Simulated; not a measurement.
# Mg: a changed input and its effect

System: Mg (Fm-3m, 1 atom in the cell).
Method of the first run: DFT r2SCAN, scalar-relativistic, plane waves, PAW, no spin polarisation.

The structure was made by a generator; it need not be a known phase. Text and figures count atoms from 1; the logs count them from 0 in places.

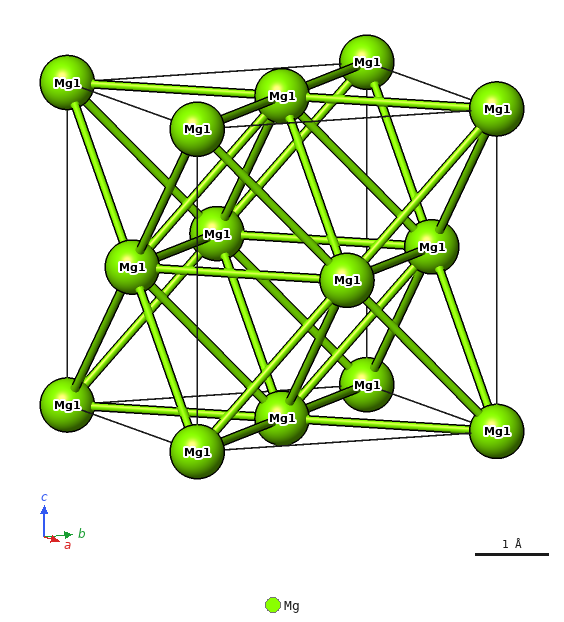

Figure 1. The structure (ball-and-stick view of the cell 4 times as large as that of the calculation, set on its symmetry axes, seen slightly off an axis; atoms are numbered from 1 in the order of the input). Near neighbours in the crystal (not all of them lie inside the picture): Mg has 12 Mg at 3.20 Å.

### The input, the first run
```yaml
crystal:
  lattice:
    - [0.0, 2.2626126818, 2.2626126818]
    - [2.2626126818, 0.0, 2.2626126818]
    - [2.2626126818, 2.2626126818, 0.0]
  atoms:
    - { symbol: Mg, position: [0.0, 0.0, 0.0] }
basis:
  ecutwfc: 600
  ecutrho_ratio: 5
kpoints:
  mp_grid: { grid: [16, 16, 16] }
hamiltonian:
  xc: r2scan
scf:
  occupations: { method: gaussian, width: 0.05 }
output:
  forces: true
  stress: true
  eigenvalues: true
```

Hardware: 2 threads of an Arm (aarch64) CPU, shared host.

### Output, shortened to warnings, some set-up lines, iterations and results (the first run)
```
Basis set: ecut = 600 eV, 749 PW (Γ), exchange–correlation on 120×120×120 points (64 copies of the dense FFT grid, shifted against one another)
Symmetry: 48 space group operations
k-points: 145 of 4096
Initial density: superposition of atomic densities (neutral atoms: chi_scale 0, normalization atom), corrected by the library's trained network
[...]
SCF iter   1: F=—  HF=-1926.382630 eV  |F-HF|=—  |Δ(HF+E_count)|=         —  Δρ=7.39e-3  dr2=4.12e-3  dr2_τ=3.20e-4  ethr=1.77e-3  ⟨swp⟩=6.0  Hψ=9694  notcnv=0
SCF iter   2: F=—  HF=-1926.386036 eV  |F-HF|=—  |Δ(HF+E_count)|=   3.41e-3  Δρ=2.38e-3  dr2=7.15e-4  dr2_τ=2.21e-5  ethr=4.12e-5  ⟨swp⟩=2.0  Hψ=3763  notcnv=0  defer=7
SCF iter   3: F=—  HF=-1926.386238 eV  |F-HF|=—  |Δ(HF+E_count)|=   2.02e-4  Δρ=4.35e-4  dr2=3.91e-5  dr2_τ=7.34e-7  ethr=7.15e-6  ⟨swp⟩=2.4  Hψ=2545  notcnv=0  defer=7
SCF iter   4: F=—  HF=-1926.386251 eV  |F-HF|=—  |Δ(HF+E_count)|=   1.25e-5  Δρ=2.82e-5  dr2=1.59e-7  dr2_τ=6.93e-9  ethr=3.91e-7  ⟨swp⟩=1.3  Hψ=1525  notcnv=0  defer=7
SCF iter   5: F=-1926.386251 eV  HF=-1926.386251 eV  |F-HF|=8.69e-10  |Δ(HF+E_count)|=   2.08e-7  Δρ=3.24e-6  dr2=1.35e-9  dr2_τ=3.45e-10  ethr=1.59e-9  ⟨swp⟩=2.3  Hψ=2016  …
SCF iter   6: F=-1926.386251 eV  HF=-1926.386251 eV  |F-HF|=1.84e-11  |Δ(HF+E_count)|=  9.65e-10  Δρ=4.18e-7  dr2=2.41e-11  dr2_τ=2.68e-12  ethr=1.35e-11  ⟨swp⟩=1.2  Hψ=4007  …
SCF 1 converged in 6 iterations: F = -1926.386251 eV  dr2 = 2.41e-11
SCF converged after 6 iterations
Free energy (F): -1926.386251 eV
Harris-Foulkes:  -1926.386251 eV  (|F-HF|=1.84e-11)
Internal energy: -1926.384904 eV  (E = F + TS)
E sigma→0 (E₀):  -1926.385578 eV
Entropy (-TS):   -0.001347 eV (-1.347 meV/atom)
Fermi energy:    5.562757 eV
--- Per-component energies (eV) ---
  E_band       = -372.545509
  E_kinetic    = 74.207517
  E_local      = -1625.250910  (includes V_loc(G=0)·N_el)
  E_nonlocal   = 95.896883
  E_hartree    = 580.885044
  E_xc         = -26.311858
  E_vxc        = -38.217702  (∫ρ·V_xc dr)
  E_paw        = -296.314647  (= ΣΔE_a)
  E_vpaw       = -43.456727  (= ΣTr[D̂ρ^β])
  E_aug_tail   = -0.000001  (compensation charges beyond the density's cutoff)
  E_vtau       = 2.505465  (kinetic-family band-sum trace: ∫τ·v_τ [+ j·A + Jᵃ·Aᵃ] dr)
  E_ewald      = -729.470724
  E_core_change = -0.026208  (= ΣΔE_core)
  E_smearing   = -0.001347  (= −TS)
  E_closure    = 0.000000  (closes the sum)
  Σ components = -1926.386251   (vs F -1926.386251, Δ=0.00e0)
--- Forces (eV/Å), atoms counted from 1 ---
  atom   1  Mg     0.00000000    -0.00000000     0.00000000
  max |Σ_I F_I| component: 1.28e-32 eV/Å
--- Stress (GPa, compression-positive) ---
       -0.716232       0.000000      -0.000000
        0.000000      -0.716232      -0.000000
        0.000000       0.000000      -0.716232
  P = ⅓ Tr σ = -0.7162 GPa (-7.162 kbar)
```

The input of the second run differs as follows (lines with − go, lines with + come):
```diff
-  mp_grid: { grid: [16, 16, 16] }
+  mp_grid: { grid: [8, 8, 8] }
-  xc: r2scan
+  xc: pbe
```

Predict how the results change.

The total energies belong to different methods, so their difference says nothing on which is more stable or more accurate. The pressure goes from −0.72 to 0.00 GPa. The functional changes from r2SCAN to PBE. The number of SCF iterations is the same. The irreducible k-points go from 145 to 29.

### Output, shortened to warnings, some set-up lines, iterations and results (the second run)
```
Basis set: ecut = 600 eV, 749 PW (Γ), exchange–correlation on 60×60×60 points (8 copies of the dense FFT grid, shifted against one another)
Symmetry: 48 space group operations
k-points: 29 of 512
Initial density: superposition of atomic densities (neutral atoms: chi_scale 0, normalization atom), corrected by the library's trained network
[...]
SCF iter   1: F=—  HF=-1923.788975 eV  |F-HF|=—  |Δ(HF+E_count)|=         —  Δρ=5.08e-4  dr2=3.55e-5  ethr=1.77e-3  ⟨swp⟩=5.9  Hψ=1905  notcnv=0
SCF iter   2: F=—  HF=-1923.789103 eV  |F-HF|=—  |Δ(HF+E_count)|=   1.28e-4  Δρ=3.16e-4  dr2=1.34e-5  ethr=3.55e-7  ⟨swp⟩=2.6  Hψ=659  notcnv=0
SCF iter   3: F=—  HF=-1923.789111 eV  |F-HF|=—  |Δ(HF+E_count)|=   8.08e-6  Δρ=1.27e-4  dr2=1.22e-6  ethr=1.34e-7  ⟨swp⟩=2.0  Hψ=372  notcnv=0
SCF iter   4: F=—  HF=-1923.789109 eV  |F-HF|=—  |Δ(HF+E_count)|=   1.68e-6  Δρ=4.47e-5  dr2=1.52e-7  ethr=1.22e-8  ⟨swp⟩=2.0  Hψ=383  notcnv=0
SCF iter   5: F=-1923.789109 eV  HF=-1923.789109 eV  |F-HF|=3.86e-9  |Δ(HF+E_count)|=   1.93e-7  Δρ=5.91e-6  dr2=2.79e-9  ethr=1.52e-9  ⟨swp⟩=2.0  Hψ=376  notcnv=0
SCF iter   6: F=-1923.789109 eV  HF=-1923.789109 eV  |F-HF|=2.09e-10  |Δ(HF+E_count)|=   2.28e-9  Δρ=1.23e-6  dr2=1.34e-10  ethr=2.79e-11  ⟨swp⟩=2.1  Hψ=816  notcnv=0
SCF 1 converged in 6 iterations: F = -1923.789109 eV  dr2 = 1.34e-10
SCF converged after 6 iterations
Free energy (F): -1923.789109 eV
Harris-Foulkes:  -1923.789109 eV  (|F-HF|=2.09e-10)
Internal energy: -1923.787673 eV  (E = F + TS)
E sigma→0 (E₀):  -1923.788391 eV
Entropy (-TS):   -0.001436 eV (-1.436 meV/atom)
Fermi energy:    5.276711 eV
--- Per-component energies (eV) ---
  E_band       = -358.222031
  E_kinetic    = 74.789704
  E_local      = -1624.040403  (includes V_loc(G=0)·N_el)
  E_nonlocal   = 95.752547
  E_hartree    = 580.139664
  E_xc         = -28.376297
  E_vxc        = -36.604834  (∫ρ·V_xc dr)
  E_paw        = -292.582164  (= ΣΔE_a)
  E_vpaw       = -28.398086  (= ΣTr[D̂ρ^β])
  E_aug_tail   = -0.000001  (compensation charges beyond the density's cutoff)
  E_ewald      = -729.470724
  E_smearing   = -0.001436  (= −TS)
  E_closure    = 0.000000  (closes the sum)
  Σ components = -1923.789109   (vs F -1923.789109, Δ=0.00e0)
--- Forces (eV/Å), atoms counted from 1 ---
  atom   1  Mg     0.00000000     0.00000000     0.00000000
  max |Σ_I F_I| component: 4.31e-32 eV/Å
--- Stress (GPa, compression-positive) ---
        0.000201      -0.000000       0.000000
       -0.000000       0.000201      -0.000000
        0.000000       0.000000       0.000201
  P = ⅓ Tr σ = 0.0002 GPa (0.002 kbar)
```

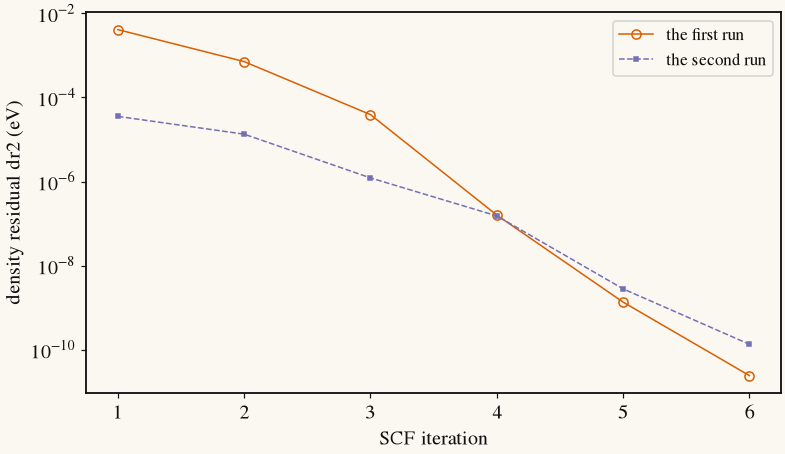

Figure 2. Convergence of the two runs: density residual dr2 against the SCF iteration. The first run takes 6 iterations in all, and the second run takes 6.

### The two runs side by side

```csv
quantity,the first run,the second run
outcome,converged,converged
free energy per atom (eV),−1926.3863,−1923.7891
"energy per atom, smearing taken to zero (eV)",−1926.3856,−1923.7884
gap on the mesh (eV),0.00,0.00
pressure (GPa),−0.72,0.00
largest force (eV/Å),0.000,0.000
SCF iterations,6,6
irreducible k-points,145,29
plane waves at Γ,749,749
```

Wall times: PBE single point, 0.47 s; r2SCAN single point, 3 s. They ran on 2 threads (processor not recorded). This isn't a like-for-like benchmark. The program was a development build.
